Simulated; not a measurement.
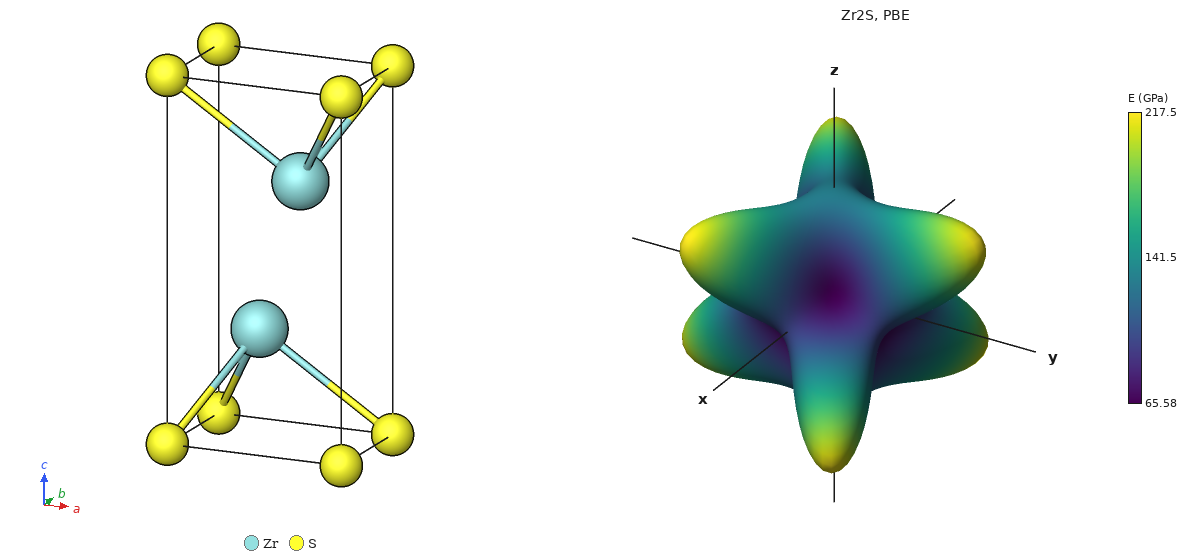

The picture above shows the Young's modulus as a surface whose radius and colour give its value in each direction for Zr₂S, space group P-3m1 (No. 164) (cell built by us, not taken from a database). The cell is drawn beside the plot.

Structure:
```yaml
crystal:
  lattice:
    - [3.54898, 0.00000, 0.00000]
    - [-1.77449, 3.07350, 0.00000]
    - [0.00000, 0.00000, 5.59570]
  atoms:
    - { symbol: Zr, position: [0.33333, 0.66667, 0.27621] }
    - { symbol: Zr, position: [0.66667, 0.33333, 0.72379] }
    - { symbol: S, position: [0.00000, 0.00000, 0.00000] }
```

Method: elastic stress-strain coefficients at zero temperature from small strains of the given cell, Voigt order xx yy zz yz xz xy, Cartesian axes of the cell vectors; plane waves with PAW datasets, Γ-centred k mesh. Level: PBE, no spin polarisation.

wave cutoff 420 eV; k mesh 18×18×8; occupations Fermi–Dirac; smearing width 0.15 eV; ions relaxed; strain amplitude 0.005.

How anisotropic is Young's modulus?

Answer. Over all directions E runs from 66 to 217 GPa, a ratio of 3.3, a strong anisotropy.

What is E along the Cartesian axes and along their diagonal?

Answer. E is 99 GPa along x, 99 GPa along y and 132 GPa along z, and 74 GPa along the body diagonal x + y + z.

Caveats: metal sensitive to the k mesh.

A run of the PBE elastic-constant calculation behind this (3 atoms in its input) needed 17 min (wall time) on one thread of Arm Neoverse V2, with a peak memory of 1 GiB. Command: `dft run input.yaml --threads 1 --pin off --max-ram 2560MiB --backend cpu --events-out ev --progress --plain --runs-dir out`. The host was shared, so the time is rough. The program was a development build.
